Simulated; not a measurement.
## What BeZn2P2 (built on the sites of a database entry of CaZn2P2) distorts into

Which phase does BeZn2P2 (built on the sites of a database entry of CaZn2P2) fall into along its unstable mode, and how much energy does it gain?

Main program and level: unnamed code; DFT PBEsol, scalar-relativistic, plane waves, PAW.

The structure was built from a prototype and need not be the compound's stable phase.

## Step 1: The starting structure

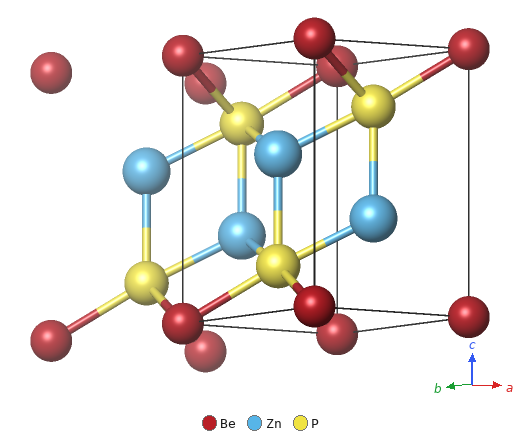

The starting structure, seen from a free direction (beryllium red, zinc blue, phosphorus yellow). 1×2×1 cells are drawn. Bonds to atoms that aren't drawn are left out. Some periodic images of atoms are drawn too.

## Step 2: The dispersion

The cell comes from relaxations at this level that are not shown. Stability and thermal properties need the whole zone. Linear response on a 3×3×2 q mesh gives force constants as far as a supercell of that size would.

input.yaml reads:

```yaml
crystal:
  lattice:
    - [3.731617109, -3.0516e-06, 0.0]
    - [-1.8658059118, 3.2316767394, 0.0]
    - [0.0, 0.0, 6.088534036]
  atoms:
    - { symbol: Be, position: [0.0, 0.0, 0.0] }
    - { symbol: Zn, position: [0.3333333333, 0.6666666667, 0.6240103121] }
    - { symbol: Zn, position: [0.6666666667, 0.3333333333, 0.3759896879] }
    - { symbol: P, position: [0.3333333333, 0.6666666667, 0.2069338201] }
    - { symbol: P, position: [0.6666666667, 0.3333333333, 0.7930661799] }
kpoints:
  mp_grid: { grid: [12, 12, 6] }
hamiltonian:
  xc: pbesol
scf:
  occupations: { method: methfessel_paxton, width: 0.2 }
output:
  eigenvalues: true
phonons:
  method: dfpt
  qmesh: [3, 3, 2]
  temperatures: { t_max: 1000, t_step: 50 }
  qpath:
    path:
      - [[0.0, 0.0, 0.0], [0.5, 0.0, 0.0], [0.33333333, 0.33333333, 0.0], [0.0, 0.0, 0.0], [0.0, 0.0, 0.5], [0.5, 0.0, 0.5], [0.33333333, 0.33333333, 0.5], [0.0, 0.0, 0.5]]
      - [[0.5, 0.0, 0.5], [0.5, 0.0, 0.0]]
      - [[0.33333333, 0.33333333, 0.5], [0.33333333, 0.33333333, 0.0]]
    npoints: 10
```

Command:

```console
> dft run input.yaml --threads 8 --pin off --max-ram 14336MiB --backend cpu --events-out ev --progress --plain --runs-dir out
```

Numbers of over 12 decimals in the logs are rounded to 6 here.

What it wrote:

```text
Warning: phonons: the dynamical matrix that this run interpolates holds no multipole term above the dipole-dipole one, and a site of this crystal is no centre of inversion, so its interpolated transverse optical and acoustic branches and sound speeds can stay off near Gamma, and the density of states and the thermodynamics with them. What a run solves at a wave vector of phonons.qpoints, Gamma apart, where the deck admits one, is free of this, and under fd what a larger phonons.supercell samples
Engine: dft, x86_64-unknown-linux-gnu
Pseudopotentials: kind: paw
Pseudopotential: Be, paw, valence charge 2, recommended cutoff 420 eV (normal), Be.paw
Pseudopotential: Zn, paw, valence charge 12, recommended cutoff 420 eV (normal), Zn.paw
Pseudopotential: P, paw, valence charge 5, recommended cutoff 420 eV (normal), P.paw
Functional definition: PBEsol
  exchange = pbesol_x
  correlation = pbesol_c
Crystal: 5 atoms, lattice volume = 73.424 Å³
Basis set: ecut = 420 eV, 1437 PW (Γ), exchange–correlation on 50×50×90 points (8 copies of the dense FFT grid, shifted against one another)
Bands: 23, of which v1, the nominal top of the filled ones, is band 18 counted from 1 (17 counted from 0)
Symmetry: 12 space group operations
k-points: 100 of 864
Non-local potential: Be, projectors of the file, l = 0: 2, l = 1: 2, l = 2: 1
Non-local potential: Zn, projectors of the file, l = 0: 2, l = 1: 2, l = 2: 3, l = 3: 1
Non-local potential: P, projectors of the file, l = 0: 2, l = 1: 2, l = 2: 2
PAW form: soft (Blöchl's): semilocal exchange-correlation on the pseudo side does not see the compensation charge
PAW frozen core: Be, regenerated for the run's functional, and the local potential with it (the file was generated under x = pbe(κ = 0.804, μ = 0.219515), c = pbe(β = 0.066725))
PAW frozen core: Zn, regenerated for the run's functional, and the local potential with it (the file was generated under x = pbe(κ = 0.804, μ = 0.219515), c = pbe(β = 0.066725))
PAW frozen core: P, regenerated for the run's functional, and the local potential with it (the file was generated under x = pbe(κ = 0.804, μ = 0.219515), c = pbe(β = 0.066725))
PAW one-centre angular grid: Be, 110 points (default); XC on 64 Gauss nodes
PAW one-centre angular grid: Zn, 590 points (default); XC on 64 Gauss nodes
PAW one-centre angular grid: P, 110 points (default); XC on 64 Gauss nodes
Initial density: superposition of atomic densities (neutral atoms: chi_scale 0, normalization atom), corrected by the library's trained network
Initial wavefunctions: pseudopotential atomic-orbital guess
Functional: x = pbesol(κ = 0.804, μ = 0.123457), c = pbesol(β = 0.046)
SCF iter   1: F=—  HF=-8132.092537 eV  |F-HF|=—  |Δ(HF+E_count)|=         —  Δρ=4.07e-3  dr2=1.05e-2  ethr=1.77e-3  ⟨swp⟩=6.2  Hψ=12386  notcnv=0
preconditioner: auto → Kerker (q_TF=auto, 2.423 Å⁻¹)  [metal: Δε(μ)=0.069 eV  Ē_g=9.683 eV  σ=0.200 eV  W_gap=0.28  n_scr=22 (ndim 8)  ℏωp=26.0 eV  f_vac=0.000  D(μ)=0.67/eV (n_scr^D=2)]
SCF iter   2: F=—  HF=-8132.090366 eV  |F-HF|=—  |Δ(HF+E_count)|=   2.17e-3  S|Δr|=    0.00e0  Δρ=1.75e-3  dr2=3.30e-3  ethr=2.92e-5  ⟨swp⟩=2.0  Hψ=4452  notcnv=0
SCF iter   3: F=—  HF=-8132.089721 eV  |F-HF|=—  |Δ(HF+E_count)|=   6.45e-4  S|Δr|=    0.00e0  Δρ=1.25e-3  dr2=1.29e-3  ethr=9.16e-6  ⟨swp⟩=2.4  Hψ=3954  notcnv=0
SCF iter   4: F=—  HF=-8132.089417 eV  |F-HF|=—  |Δ(HF+E_count)|=   3.04e-4  S|Δr|=    0.00e0  Δρ=3.33e-4  dr2=8.00e-5  ethr=3.58e-6  ⟨swp⟩=2.2  Hψ=3848  notcnv=0
SCF iter   5: F=—  HF=-8132.089414 eV  |F-HF|=—  |Δ(HF+E_count)|=   3.20e-6  S|Δr|=    0.00e0  Δρ=1.18e-4  dr2=1.56e-5  ethr=2.22e-7  ⟨swp⟩=2.8  Hψ=4168  notcnv=0
SCF iter   6: F=—  HF=-8132.089416 eV  |F-HF|=—  |Δ(HF+E_count)|=   2.30e-6  S|Δr|=    0.00e0  Δρ=2.82e-5  dr2=9.23e-7  ethr=4.35e-8  ⟨swp⟩=2.4  Hψ=4092  notcnv=0
SCF iter   7: F=—  HF=-8132.089416 eV  |F-HF|=—  |Δ(HF+E_count)|=   1.39e-7  S|Δr|=    0.00e0  Δρ=1.30e-5  dr2=1.97e-7  ethr=2.56e-9  ⟨swp⟩=2.3  Hψ=3988  notcnv=0
SCF iter   8: F=—  HF=-8132.089416 eV  |F-HF|=—  |Δ(HF+E_count)|=   1.04e-9  S|Δr|=    0.00e0  Δρ=3.87e-6  dr2=9.26e-9  ethr=5.47e-10  ⟨swp⟩=2.4  Hψ=3955  notcnv=0
SCF iter   9: F=—  HF=-8132.089416 eV  |F-HF|=—  |Δ(HF+E_count)|=   2.94e-9  S|Δr|=    0.00e0  Δρ=1.58e-6  dr2=2.38e-9  ethr=2.57e-11  ⟨swp⟩=2.2  Hψ=3944  notcnv=0
SCF iter  10: F=—  HF=-8132.089416 eV  |F-HF|=—  |Δ(HF+E_count)|=  4.51e-10  S|Δr|=    0.00e0  Δρ=1.72e-7  dr2=4.96e-11  ethr=6.60e-12  ⟨swp⟩=2.1  Hψ=3641  notcnv=0
SCF iter  11: F=-8132.089416 eV  HF=-8132.089416 eV  |F-HF|=1.82e-12  |Δ(HF+E_count)|=  1.82e-12  S|Δr|=    0.00e0  Δρ=4.17e-8  dr2=1.39e-12  ethr=1.00e-12  ⟨swp⟩=9.3  Hψ=12529  notcnv=0
SCF 1 converged in 11 iterations: F = -8132.089416 eV  dr2 = 1.39e-12
  greatest PAW one-centre occupation: 0.982 electrons in one spin orbital (limit 2), on the Zn atom at site 2 (counted from 0), in its partial waves of l = 2
Initial density: read from a saved state, or passed on in memory by an earlier SCF of this step, an earlier step, the calling program or the single point that the run made first
iter 1 solved again at ethr=1.01e-6 eV; its pass at ethr=3.10e-3 eV (dr2=3.64e-4 eV) is discarded
SCF iter   1: F=—  HF=-8132.089416 eV  |F-HF|=—  |Δ(HF+E_count)|=         —  Δρ=1.34e-6  dr2=1.45e-9  ethr=1.01e-6  ⟨swp⟩=2.9  Hψ=17981  notcnv=0
eigensolver tolerance schedule: the retry pair's looser diagonalisation over-reported the residual by 250622.81 of it (diagonalisation noise at an unbounded share of the residual, at the tolerance the schedule requests for it); recorded, not acted on — ethr = c·dr2/N_el stays at c = 1.0e-1
preconditioner: auto → Kerker (q_TF=auto, 2.423 Å⁻¹)  [metal: Δε(μ)=0.004 eV  Ē_g=9.711 eV  σ=0.200 eV  W_gap=0.02  n_scr=22 (ndim 8)  ℏωp=26.0 eV  f_vac=0.000  D(μ)=0.66/eV (n_scr^D=2)]
SCF iter   2: F=—  HF=-8132.089416 eV  |F-HF|=—  |Δ(HF+E_count)|=   5.83e-7  S|Δr|=    0.00e0  Δρ=5.98e-7  dr2=2.59e-10  ethr=4.04e-12  ⟨swp⟩=3.8  Hψ=6268  notcnv=0
SCF iter   3: F=—  HF=-8132.089416 eV  |F-HF|=—  |Δ(HF+E_count)|=  4.55e-11  S|Δr|=    0.00e0  Δρ=3.91e-7  dr2=1.25e-10  ethr=1.00e-12  ⟨swp⟩=1.0  Hψ=2300  notcnv=0
SCF iter   4: F=—  HF=-8132.089416 eV  |F-HF|=—  |Δ(HF+E_count)|=  1.09e-11  S|Δr|=    0.00e0  Δρ=3.08e-7  dr2=7.56e-11  ethr=1.00e-12  ⟨swp⟩=1.0  Hψ=2302  notcnv=0
SCF iter   5: F=—  HF=-8132.089416 eV  |F-HF|=—  |Δ(HF+E_count)|=  1.36e-11  S|Δr|=    0.00e0  Δρ=1.94e-7  dr2=3.15e-11  ethr=1.00e-12  ⟨swp⟩=1.0  Hψ=2305  notcnv=0
SCF iter   6: F=—  HF=-8132.089416 eV  |F-HF|=—  |Δ(HF+E_count)|=  6.37e-12  S|Δr|=    0.00e0  Δρ=1.45e-7  dr2=1.75e-11  ethr=1.00e-12  ⟨swp⟩=1.1  Hψ=2308  notcnv=0
SCF iter   7: F=-8132.089416 eV  HF=-8132.089416 eV  |F-HF|=2.73e-12  |Δ(HF+E_count)|=  3.64e-12  S|Δr|=    0.00e0  Δρ=1.03e-7  dr2=9.41e-12  ethr=1.00e-12  ⟨swp⟩=4.3  Hψ=5917  notcnv=0
SCF 2 converged in 7 iterations: F = -8132.089416 eV  dr2 = 9.41e-12
phonons: the bands overlap, so this run is a metal and interpolates without the dipole-dipole term. If the crystal is really an insulator or semiconductor, its LO-TO splitting is missing
NSCF: frozen V_eff on 100 k-points
NSCF: frozen V_eff on 436 k-points
DFPT response loops at q = (0, 0, 0) (fractional): preconditioner auto → Kerker (q_TF=auto, 2.423 Å⁻¹) (partly filled bands, converged f_vac=0.000); β = 1.00, the filter's whole step (`scf.mixing.beta` (0.50) is not read by the response loops under this deck's `scf.mixing.preconditioner`; to damp them name `kerker` or `kerker_dos`, under which they read `scf.mixing.beta`, and type it under 1.00, their step now; both keys bind the ground state too); Broyden in place of MSR1
NSCF: frozen V_eff on 872 k-points
DFPT response loops at q = (0, 0, -0.5) (fractional): mixed as the last ones told, above
NSCF: frozen V_eff on 1728 k-points
DFPT response loops at q = (0, 0.333333, 0) (fractional): mixed as the last ones told, above
NSCF: frozen V_eff on 1728 k-points
DFPT response loops at q = (0, 0.333333, -0.5) (fractional): mixed as the last ones told, above
NSCF: frozen V_eff on 1728 k-points
DFPT response loops at q = (0.333333, 0.333333, 0) (fractional): mixed as the last ones told, above
NSCF: frozen V_eff on 1728 k-points
DFPT response loops at q = (0.333333, 0.333333, -0.5) (fractional): mixed as the last ones told, above
SCF converged after 11 iterations
Stability not checked: this state was not tested for a lower state beside it, because cold or Methfessel-Paxton smearing, or corrected tetrahedra, fill the levels in a way that the test cannot read (fill_not_monotonic; see scf.lower_state_search)
Free energy (F): -8132.089416 eV
Harris-Foulkes:  -8132.089416 eV  (|F-HF|=1.82e-12)
Internal energy: -8132.089877 eV  (E = F + TS)
E sigma→0 (E₀):  -8132.089531 eV
Entropy (-TS):   0.000461 eV (0.092 meV/atom)
Fermi energy:    9.385720 eV
--- Per-component energies (eV) ---
  E_band       = 96.751913
  E_kinetic    = 422.710760
  E_local      = -4113.881133  (includes V_loc(G=0)·N_el)
  E_nonlocal   = 1297.844715
  E_hartree    = 1769.744729
  E_xc         = -414.791818
  E_vxc        = -249.628203  (∫ρ·V_xc dr)
  E_paw        = -4741.839695  (= ΣΔE_a)
  E_vpaw       = -799.782873  (= ΣTr[D̂ρ^β])
  E_aug_tail   = -0.000731  (compensation charges beyond the density's cutoff)
  E_ewald      = -2353.573137
  E_core_change = 1.696433  (= ΣΔE_core)
  E_smearing   = 0.000461  (= −TS)
  E_closure    = -0.000000  (closes the sum)
  Σ components = -8132.089416   (vs F -8132.089416, Δ=0.00e0)
--- Band table (eV; the first three rows and the last of 100) ---
  k-point 0: bands = [... 14 lower, 8.4613, 9.1099, 9.1099, 9.5089, 11.1731, 11.2268, 12.5741, 12.5741, ... 1 higher]
  k-point 1: bands = [... 14 lower, 8.5202, 8.5840, 9.1070, 9.1070, 11.1424, 11.9942, 12.2210, 12.2210, ... 1 higher]
  k-point 2: bands = [... 14 lower, 8.6611, 8.6611, 9.0875, 9.0875, 11.2873, 11.7065, 11.7065, 12.3300, ... 1 higher]
  k-point 99: bands = [... 14 lower, 4.3955, 4.4395, 8.0183, 8.0183, 10.8648, 10.8648, 11.9889, 12.6683, ... 1 higher]
--- Phonons (Γ-DFPT): 6 representative perturbations + reference (Σ response iterations 22) ---
  ASR residual: 1.072e-4 → 0.000e0 eV/Å²; symmetrization residual: 7.310e-6 eV/Å²
  ASR residual per site (eV/Å²): 1.07e-4 1.01e-5 1.01e-5 1.10e-5 1.10e-5
  Γ frequencies (cm⁻¹): -153.88 -153.88 0.00 0.00 0.00 92.89 92.89 106.98 162.90 220.71 220.71 225.79 225.79 285.65 294.72
--- Phonons (arbitrary-q DFPT): 6 irreducible q on the 3×3×2 mesh ---
  q = [0.0000, 0.0000, 0.0000] (star 1, of the zone-centre solve; hermiticity 1.26e-6, symmetrization 6.29e-7): -153.88 -153.88 -0.00 -0.00 0.00 92.89 92.89 106.98 162.90 220.71 220.71 225.79 225.79 285.65 294.72
  q = [0.0000, 0.0000, -0.5000] (star 1, 6 solved perturbations in 1608 linear systems a pass and spin channel, the states on 436 of 864 k-point pairs; hermiticity 2.93e-7, symmetrization 8.68e-7): -107.23 -107.23 -48.74 -48.74 118.41 118.41 126.71 156.70 189.70 189.70 231.01 243.63 243.63 288.61 311.27
  q = [0.0000, 0.3333, 0.0000] (star 6, 9 solved perturbations in 6588 linear systems a pass and spin channel, the states on 864 of 864 k-point pairs; hermiticity 4.65e-7, symmetrization 1.10e-6): -138.11 -83.97 -38.72 72.80 112.09 116.09 116.27 135.46 194.18 219.86 243.43 250.27 266.72 289.72 317.80
  q = [0.0000, 0.3333, -0.5000] (star 6, 9 solved perturbations in 6588 linear systems a pass and spin channel, the states on 864 of 864 k-point pairs; hermiticity 4.93e-7, symmetrization 6.65e-7): -118.57 -106.15 -58.50 65.38 72.73 115.22 133.03 149.45 151.50 207.56 238.68 252.13 285.50 291.23 310.20
  q = [0.3333, 0.3333, 0.0000] (star 2, 6 solved perturbations in 3078 linear systems a pass and spin channel, the states on 864 of 864 k-point pairs; hermiticity 1.60e-6, symmetrization 1.51e-6): -150.25 -75.00 -75.00 79.23 109.70 109.70 141.48 141.48 154.63 249.04 252.17 252.17 288.76 288.76 310.61
  q = [0.3333, 0.3333, -0.5000] (star 2, 6 solved perturbations in 3078 linear systems a pass and spin channel, the states on 864 of 864 k-point pairs; hermiticity 1.45e-6, symmetrization 1.56e-6): -106.30 61.14 61.14 86.60 100.15 100.15 148.99 153.05 153.05 259.29 259.29 289.85 292.08 292.99 292.99
  sum rule: each row above includes the acoustic sum rule's correction from the zone centre's row sums; it moved no ω² by more than (1.80 cm⁻¹)²
  mesh force constants: q→R imaginary residual 1.80e-16; ASR residual 1.072e-4 → 0.000e0 eV/Å²; symmetrization residual 4.441e-15 eV/Å²
  interpolated dispersion: 93 rows × 15 modes
  density of states and harmonic sums: on the 21×21×10 q-mesh, interpolated from the force constants of a 3×3×2 supercell (no non-analytic term)
  largest difference from the sums on the solved wave vectors: F 1.28e-1 eV, S 1.70e-4 and C_V 4.15e-5 eV/K
  zero-point energy: 0.144249 eV/cell   skipped modes (ω ≤ 0): 1101, of them read as no rigid motion or as one in doubt: 1098 (2.465e0 modes/cell left out, lowest -153.99 cm⁻¹)   left out of the sums: 1.64e-1 of the cell's modes: C_V's classical limit lies that fraction below 3 k_B per atom; for a crystal, a wire or a layer, F and S can be off by more, and a phonons.interpolated_qmesh denser along its periods is the remedy for the sampling
```

Run time: 6.6 min. Hardware: 8 threads of Intel Xeon Platinum 8488C (Sapphire Rapids), shared host; peak memory 3.7 GiB; 48 min of CPU time.

This step gave:

- volume per atom: 14.68 Å³
- gap on the k-mesh: 0 eV
- sum-rule residual before enforcement: 1.07e-4 eV/Å²
- lowest frequency on the path: -154.8 cm⁻¹
- point group: -3m
- highest frequency on the path or at a solved wavevector: 335.2 cm⁻¹
- highest optical mode at the zone centre (no LO-TO term): 294.7 cm⁻¹
- lowest optical zone-centre mode: -153.9 cm⁻¹
- lowest mode on the q mesh (acoustic modes at Γ apart): -153.9 cm⁻¹

Frequencies (cm⁻¹) solved at each irreducible wavevector; negative means imaginary. Frequencies by wavevector, by row:

```
q in reciprocal lattice units  star  mode 1  mode 2  mode 3  mode 4  mode 13  mode 14  mode 15
                        0 0 0     1  -153.9  -153.9       0       0    225.8    285.6    294.7
                     0 0 -0.5     1  -107.2  -107.2   -48.7   -48.7    243.6    288.6    311.3
                   0 0.3333 0     6  -138.1     -84   -38.7    72.8    266.7    289.7    317.8
                0 0.3333 -0.5     6  -118.6  -106.2   -58.5    65.4    285.5    291.2    310.2
              0.3333 0.3333 0     2  -150.2     -75     -75    79.2    288.8    288.8    310.6
           0.3333 0.3333 -0.5     2  -106.3    61.1    61.1    86.6    292.1      293      293
```

Interpolated from a 3×3×2 q mesh. Phonon branches along the path, in cm⁻¹:

```
    point  branch 1  branch 2  branch 3  branch 4  branch 12  branch 13  branch 14  branch 15
        Γ      -154      -154         0         0        226        226        286        295
        M      -146      -142       -67        86        250        273        327        332
        K      -150       -75       -75        79        252        289        289        311
        Γ      -154      -154         0         0        226        226        286        295
        A      -107      -107       -49       -49        244        244        289        311
        L      -155      -101       -56        79        252        300        320        321
        H      -106        61        61        87        290        292        293        293
        A      -107      -107       -49       -49        244        244        289        311
jump to L      -155      -101       -56        79        252        300        320        321
        M      -146      -142       -67        86        250        273        327        332
jump to H      -106        61        61        87        290        292        293        293
        K      -150       -75       -75        79        252        289        289        311
```

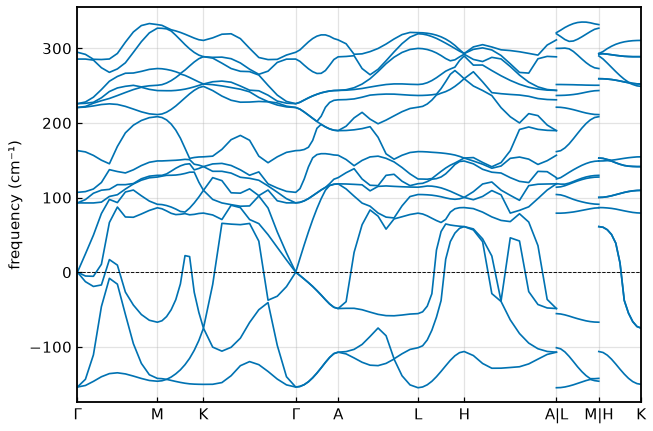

Phonon branches along the path.

Symmetry leaves 6 wavevectors to solve. The lowest mode among them, the acoustic zeros apart, lies at Γ and is imaginary, 153.9i cm⁻¹, so the energy falls along it.

## Step 3: The mode frozen in, largest atomic shift 0 Å

The mode followed lies at q = (0.333, 0.333, 0) with frequency 150.3i cm⁻¹, one of the unstable modes though not the softest. At small amplitude the distorted cell has space group no. 147 by a symmetry search on the positions. The undistorted cell that holds it gives the zero of energy on the same k mesh.

System of this step: BeZn2P2 (built on the sites of a database entry of CaZn2P2). Symmetry: P-3m1, No. 164, trigonal system. Conventional cell: a = 3.732 Å, b = 3.732 Å, c = 6.089 Å, α = 90.00°, β = 90.00°, γ = 120.00°. Be has 6 P at 2.50 Å nearest. Zn has 4 P at 2.39 to 2.54 Å and 3 Zn at 2.63 Å nearest. P has 4 Zn at 2.39 to 2.54 Å and 3 Be at 2.50 Å nearest. Farther neighbours are not listed.

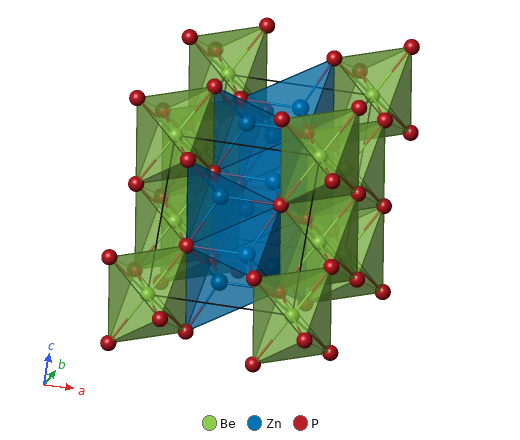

The cell of this step (beryllium green, zinc blue, phosphorus red). Some periodic images of atoms are drawn too.

input.yaml reads:

```yaml
crystal:
  lattice:
    - [0.0, 0.0, -6.088534036]
    - [-5.5974283062, -3.2316706363, 0.0]
    - [-5.5974230208, 3.2316797909, 0.0]
  atoms:
    - { symbol: Be, position: [0.0, 0.3333333333, 0.3333333333] }
    - { symbol: Be, position: [0.0, 0.0, 0.0] }
    - { symbol: Be, position: [0.0, 0.6666666667, 0.6666666667] }
    - { symbol: Zn, position: [0.3759896879, 0.3333333333, 1.0] }
    - { symbol: Zn, position: [0.3759896879, 0.0, 0.6666666667] }
    - { symbol: Zn, position: [0.3759896879, 0.6666666667, 0.3333333333] }
    - { symbol: Zn, position: [0.6240103121, 0.3333333333, 0.6666666667] }
    - { symbol: Zn, position: [0.6240103121, 0.0, 0.3333333333] }
    - { symbol: Zn, position: [0.6240103121, 0.6666666667, 1.0] }
    - { symbol: P, position: [0.7930661799, 0.3333333333, 1.0] }
    - { symbol: P, position: [0.7930661799, 0.0, 0.6666666667] }
    - { symbol: P, position: [0.7930661799, 0.6666666667, 0.3333333333] }
    - { symbol: P, position: [0.2069338201, 0.3333333333, 0.6666666667] }
    - { symbol: P, position: [0.2069338201, 0.0, 0.3333333333] }
    - { symbol: P, position: [0.2069338201, 0.6666666667, 1.0] }
kpoints:
  mp_grid: { grid: [6, 6, 6] }
hamiltonian:
  xc: pbesol
scf:
  occupations: { method: methfessel_paxton, width: 0.2 }
output:
  forces: true
  stress: true
  eigenvalues: true
```

What it wrote:

```text
[...]
Crystal: 15 atoms, lattice volume = 220.272 Å³
Basis set: ecut = 420 eV, 4317 PW (Γ), exchange–correlation on 90×90×90 points (8 copies of the dense FFT grid, shifted against one another)
Bands: 69, of which v1, the nominal top of the filled ones, is band 54 counted from 1 (53 counted from 0)
Symmetry: 36 space group operations
[...]
k-points: 34 of 216
[...]
k-point 0: bands = [... 50 lower, 8.4617, 9.1108, 9.1108, 9.2026, 9.2026, 9.5092, 11.1733, 11.2268, ... 11 higher]
  k-point 1: bands = [... 50 lower, 7.8173, 8.8894, 9.1807, 9.5135, 9.5158, 9.5868, 11.5044, 11.7939, ... 11 higher]
  k-point 2: bands = [... 50 lower, 7.9365, 8.1258, 8.8570, 9.1643, 10.1952, 10.2484, 11.1803, 11.6010, ... 11 higher]
  k-point 33: bands = [... 50 lower, 7.1154, 7.6665, 7.6665, 7.6665, 9.7657, 9.7657, 9.7657, 11.5724, ... 11 higher]
[key lines of the parts left out:]
SCF converged after 8 iterations
Free energy (F): -24396.265559 eV
Fermi energy:    9.347764 eV
P = ⅓ Tr σ = 0.0406 GPa (0.406 kbar)
```

Run time: 4.7 s. Hardware: 8 threads; peak memory 1.3 GiB; 34 s of CPU time.

This step gave:

| Item | Value |
| --- | --- |
| pressure | 0.04059 GPa |
| energy from the undistorted cell | 0 meV/atom |

The run ends at a pressure of 0.04 GPa, with forces up to 0.011 eV/Å.

(Continued in part 2 of 2.)

[Logs are printed without paths, hosts, clocks, repeated set-up lines and the standing remarks that a program may print on its own settings, such as how far it seeks lower states.]

[Hosts, paths, dates, database ids (printed as entryN), source tags and the programs' standing remarks are cut or masked in the printed files.]
